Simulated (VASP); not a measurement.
# Run report: MgS, band-structure calculation

System: MgS (I4/mmm, 2 atoms in the cell).
Method: DFT, r2SCAN, plane waves, PAW (VASP 6.6.1).

The structure was built on a prototype by a generator. The geometry comes from this level: r2SCAN (a point of a series of strains). It belongs to a series of runs on one base structure; here: biaxial_xy strain -3.7%.

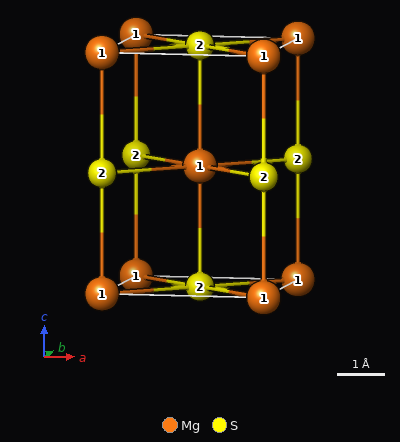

Fig. 1: The structure (ball-and-stick view of the cell 2 times as large as that of the calculation, set on its symmetry axes, seen slightly off an axis; atoms are numbered from 1 in the order of the input). Near neighbours in the crystal (not all of them lie inside the picture): Mg has 6 S at 2.50 to 2.60 Å; S has 6 Mg at 2.50 to 2.60 Å.

## INCAR
```
ENCUT = 520.000000
SIGMA = 0.010000
EDIFF = 1.00e-07
ALGO = Normal
METAGGA = R2SCAN
PREC = Accurate
IBRION = -1
ISIF = 2
ISMEAR = 0
NBANDS = 11
NELM = 120
NSW = 0
LASPH = .TRUE.
LCHARG = .FALSE.
LWAVE = .FALSE.
LREAL = .FALSE.
```

## KPOINTS
```
KPOINTS created by Atomic Simulation Environment
0
Gamma
8 8 8
0 0 0
```

## KPOINTS_OPT
```
special points
6
Reciprocal
0.0000000000 0.0000000000 0.0000000000 1
0.5000000000 0.0000000000 0.5000000000 1
0.6250000000 0.2500000000 0.6250000000 1
0.3750000000 0.3750000000 0.7500000000 1
0.5000000000 0.5000000000 0.5000000000 1
0.5000000000 0.2500000000 0.7500000000 1
```

## POSCAR
```
Mg S
 1.0000000000000000
     0.0000000000000000    2.5044813179999998    2.6015179370000001
     2.5044813179999998    0.0000000000000000    2.6015179370000001
     2.5044813179999998    2.5044813179999998    0.0000000000000000
 Mg  S
   1   1
Cartesian
  0.0000000000000000  0.0000000000000000  0.0000000000000000
  2.5044813179999998  2.5044813179999998  2.6015179369999997
```

Run on 1 CPU thread, shared host.

Command:
```bash
mpirun -np 1 vasp_std
```

## OSZICAR
```
N       E                     dE             d eps       ncg     rms          rms(c)
DAV:   1     0.144071410578E+02    0.14407E+02   -0.38131E+03  1370   0.624E+02
DAV:   2    -0.157346138075E+02   -0.30142E+02   -0.28585E+02  1722   0.104E+02
DAV:   3    -0.169764545010E+02   -0.12418E+01   -0.12400E+01  1623   0.226E+01
DAV:   4    -0.169836486363E+02   -0.71941E-02   -0.71936E-02  1543   0.203E+00
DAV:   5    -0.169837134290E+02   -0.64793E-04   -0.64792E-04  1635   0.185E-01    0.501E+00
DAV:   6    -0.154621928535E+02    0.15215E+01   -0.92604E-01  1376   0.551E+00    0.503E+00
DAV:   7    -0.154461961587E+02    0.15997E-01   -0.19137E-01  1581   0.221E+00    0.272E+00
DAV:   8    -0.154494593851E+02   -0.32632E-02   -0.83581E-03  1534   0.648E-01    0.378E-01
DAV:   9    -0.154495068442E+02   -0.47459E-04   -0.96892E-04  1534   0.174E-01    0.192E-01
DAV:  10    -0.154495138701E+02   -0.70259E-05   -0.62313E-05  1574   0.520E-02    0.786E-03
DAV:  11    -0.154495143768E+02   -0.50672E-06   -0.36906E-06  1508   0.138E-02    0.905E-03
DAV:  12    -0.154495140621E+02    0.31465E-06   -0.12545E-07  1585   0.253E-03    0.102E-02
DAV:  13    -0.154495136900E+02    0.37210E-06   -0.75275E-08   904   0.155E-03    0.472E-04
DAV:  14    -0.154495137163E+02   -0.26276E-07   -0.39196E-09   853   0.508E-04
   1 F= -.15449514E+02 E0= -.15449514E+02  d E =-.148170E-33
       N       E                     dE             ncg
DAV:   1     0.753009769343E+03   -0.15279E+04      140
DAV:   2     0.587161478846E+03   -0.16585E+03      193
DAV:   3     0.581923538904E+03   -0.52379E+01      165
DAV:   4     0.581890285126E+03   -0.33254E-01      161
DAV:   5     0.581889949857E+03   -0.33527E-03      173
DAV:   6     0.581889946372E+03   -0.34850E-05      166
DAV:   7     0.581889946307E+03   -0.64239E-07      170
```

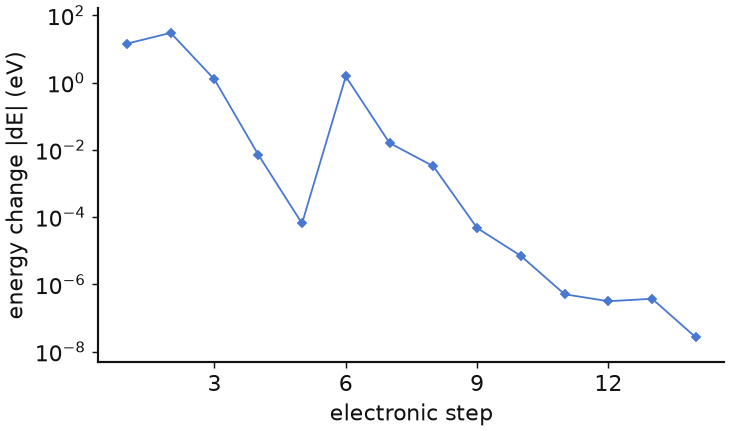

Fig. 2: Convergence of the self-consistent field: energy change |dE| against the electronic step. It takes 14 electronic steps. The density is held fixed in the first few steps, and dE rises again when its update begins.

## Parts of OUTCAR
```
k-points           NKPTS =     59   k-points in BZ     NKDIM =     59   number of bands    NBANDS=     11

   NELECT =       8.0000    total number of electrons

   dimension x,y,z NGX =    28 NGY =   28 NGZ =   28
   dimension x,y,z NGXF=    56 NGYF=   56 NGZF=   56

  energy-cutoff  :      520.00
  volume of cell :       32.64
      direct lattice vectors                 reciprocal lattice vectors
     0.000000000  2.504481318  2.601517937    -0.199642136  0.199642136  0.192195484
     2.504481318  0.000000000  2.601517937     0.199642136 -0.199642136  0.192195484
     2.504481318  2.504481318  0.000000000     0.199642136  0.199642136 -0.192195484

 k-points in reciprocal lattice and weights: KPOINTS created by Atomic Simulation Env
   0.00000000  0.00000000  0.00000000       0.002
   0.12500000 -0.00000000  0.00000000       0.016
   0.25000000 -0.00000000  0.00000000       0.016
   0.37500000  0.00000000  0.00000000       0.016
   0.50000000 -0.00000000  0.00000000       0.008
   0.12500000  0.12500000  0.00000000       0.004
   0.25000000  0.12500000  0.00000000       0.016
   0.37500000  0.12500000  0.00000000       0.016
   0.50000000  0.12500000  0.00000000       0.016
  -0.37500000  0.12500000  0.00000000       0.016
  -0.25000000  0.12500000  0.00000000       0.016
  -0.12500000  0.12500000  0.00000000       0.008
   0.25000000  0.25000000  0.00000000       0.004
   0.37500000  0.25000000  0.00000000       0.016
   0.50000000  0.25000000  0.00000000       0.016
  -0.37500000  0.25000000  0.00000000       0.016
  -0.25000000  0.25000000  0.00000000       0.008
   0.37500000  0.37500000  0.00000000       0.004
   0.50000000  0.37500000  0.00000000       0.016
  -0.37500000  0.37500000  0.00000000       0.008
   0.50000000  0.50000000  0.00000000       0.002
   0.12500000  0.00000000  0.12500000       0.008
   0.25000000 -0.00000000  0.12500000       0.031
   0.37500000  0.00000000  0.12500000       0.031
   0.50000000  0.00000000  0.12500000       0.031
  -0.37500000  0.00000000  0.12500000       0.031
  -0.25000000  0.00000000  0.12500000       0.031
  -0.12500000  0.00000000  0.12500000       0.016
   0.37500000  0.25000000  0.12500000       0.016
   0.50000000  0.25000000  0.12500000       0.031
  -0.37500000  0.25000000  0.12500000       0.031
  -0.25000000  0.25000000  0.12500000       0.031
  -0.12500000  0.25000000  0.12500000       0.016
   0.50000000  0.37500000  0.12500000       0.016
  -0.37500000  0.37500000  0.12500000       0.031
  -0.25000000  0.37500000  0.12500000       0.016
  -0.37500000  0.50000000  0.12500000       0.008
   0.25000000  0.00000000  0.25000000       0.008
   0.37500000  0.00000000  0.25000000       0.031
   0.50000000 -0.00000000  0.25000000       0.031
  -0.37500000 -0.00000000  0.25000000       0.031
  -0.25000000  0.00000000  0.25000000       0.016
   0.37500000  0.12500000  0.25000000       0.016
   0.50000000  0.12500000  0.25000000       0.031
  -0.37500000  0.12500000  0.25000000       0.016
  -0.37500000  0.37500000  0.25000000       0.016
  -0.25000000  0.37500000  0.25000000       0.031
  -0.12500000  0.37500000  0.25000000       0.016
  -0.25000000  0.50000000  0.25000000       0.008
   0.37500000  0.00000000  0.37500000       0.008
   0.50000000 -0.00000000  0.37500000       0.031
  -0.37500000  0.00000000  0.37500000       0.016
   0.50000000  0.12500000  0.37500000       0.016
  -0.37500000  0.12500000  0.37500000       0.031
  -0.25000000  0.12500000  0.37500000       0.016
  -0.12500000  0.50000000  0.37500000       0.008
   0.50000000  0.00000000  0.50000000       0.004
  -0.37500000  0.12500000  0.50000000       0.008
  -0.25000000  0.25000000  0.50000000       0.004

 E-fermi :   4.3773

 k-point     1 :       0.0000    0.0000    0.0000
  band No.  band energies     occupation
      1      -9.4573      2.00000
      2       4.1464      2.00000
      3       4.1464      2.00000
      4       4.2958      2.00000
      5       9.4796      0.00000
      6      12.3848      0.00000
      7      12.8170      0.00000
      8      12.8170      0.00000
      9      14.9379      0.00000
     10      15.5031      0.00000
     11      17.9606      0.00000

 k-point     2 :       0.1250   -0.0000    0.0000
  band No.  band energies     occupation
      1      -9.2826      2.00000
      2       3.1174      2.00000
      3       4.0444      2.00000
      4       4.1062      2.00000
      5      10.1797      0.00000
      6      12.4639      0.00000
      7      12.8263      0.00000
      8      13.1314      0.00000
      9      14.4780      0.00000
     10      14.9033      0.00000
     11      18.4987      0.00000

 k-point     3 :       0.2500   -0.0000    0.0000
  band No.  band energies     occupation
      1      -8.8065      2.00000
      2       1.1900      2.00000
      3       3.7879      2.00000
      4       3.8211      2.00000
      5      10.1535      0.00000
      6      12.4656      0.00000
      7      12.9461      0.00000
      8      13.8312      0.00000
      9      15.2927      0.00000
     10      15.3405      0.00000
     11      17.7565      0.00000

 k-point     4 :       0.3750    0.0000    0.0000
  band No.  band energies     occupation
      1      -8.2161      2.00000
      2      -0.4454      2.00000
      3       3.5135      2.00000
      4       3.6237      2.00000
      5       9.6790      0.00000
      6      11.8423      0.00000
      7      12.2738      0.00000
      8      15.8788      0.00000
      9      17.2059      0.00000
     10      17.3727      0.00000
     11      17.5824      0.00000

 k-point     5 :       0.5000   -0.0000    0.0000
  band No.  band energies     occupation
      1      -7.9172      2.00000
      2      -1.1129      2.00000
      3       3.4094      2.00000
      4       3.5480      2.00000
      5       9.4958      0.00000
      6      11.6092      0.00000
      7      12.0136      0.00000
      8      16.3072      0.00000
      9      17.9258      0.00000
     10      19.4206      0.00000
     11      19.7732      0.00000

 [... the levels of 53 k-points are left out ...]

 k-point    59 :      -0.2500    0.2500    0.5000
  band No.  band energies     occupation
      1      -7.3696      2.00000
      2       0.5054      2.00000
      3       0.5054      2.00000
      4       1.8042      2.00000
      5      10.1777      0.00000
      6      12.6889      0.00000
      7      12.6889      0.00000
      8      13.0550      0.00000
      9      20.8174      0.00000
     10      20.8174      0.00000
     11      21.5921      0.00000

  Total        1.7835736      1.7835736      0.6180397      0.0000000      0.0000000     -0.0000000
  in kB       87.5606969     87.5606969     30.3413263      0.0000000      0.0000000     -0.0000000
  external PRESSURE =      68.4875734 kB  Pullay stress =       0.0000000 kB

 POSITION                                       TOTAL-FORCE (eV/Angst)
 -----------------------------------------------------------------------------------
      0.00000      0.00000      0.00000         0.000000     -0.000000      0.000000
      2.50448      2.50448      2.60152        -0.000000      0.000000      0.000000
 -----------------------------------------------------------------------------------
    total drift:                                0.000000      0.000000      0.000000

  FREE ENERGIE OF THE ION-ELECTRON SYSTEM (eV)
  ---------------------------------------------------
  free  energy   TOTEN  =       -15.4495137163 eV

  energy  without entropy=      -15.4495137163  energy(sigma->0) =      -15.44951372
```

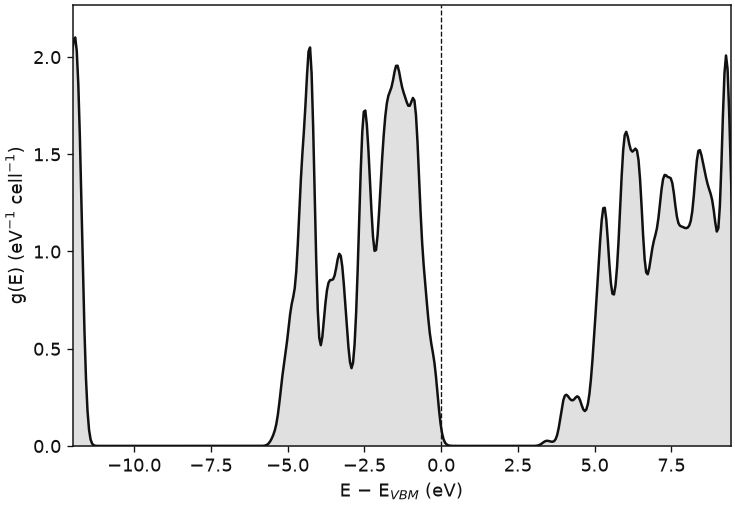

Fig. 3: Density of states (the curve is built from the levels of the k mesh with Gaussians 0.3 eV wide, which also blur the band edges), with energies from the valence-band top. There is a gap of 3.43 eV on the k-point mesh. Small ripples come from the finite k-point mesh.

## Key numbers

```csv
quantity,value
outcome,converged
space group (tolerance 0.01 Å),I4/mmm (139)
electrons treated,8
free energy,−15.4495 eV
Fermi energy,4.377 eV
band gap,3.43 eV
pressure,6.85 GPa
largest force (length of the vector),under 0.001 eV/Å
wall time,2.1 min
peak memory,0.19 GiB
```

Hardware: one MPI rank of Intel Xeon Platinum 8488C. The machine was shared with other jobs.
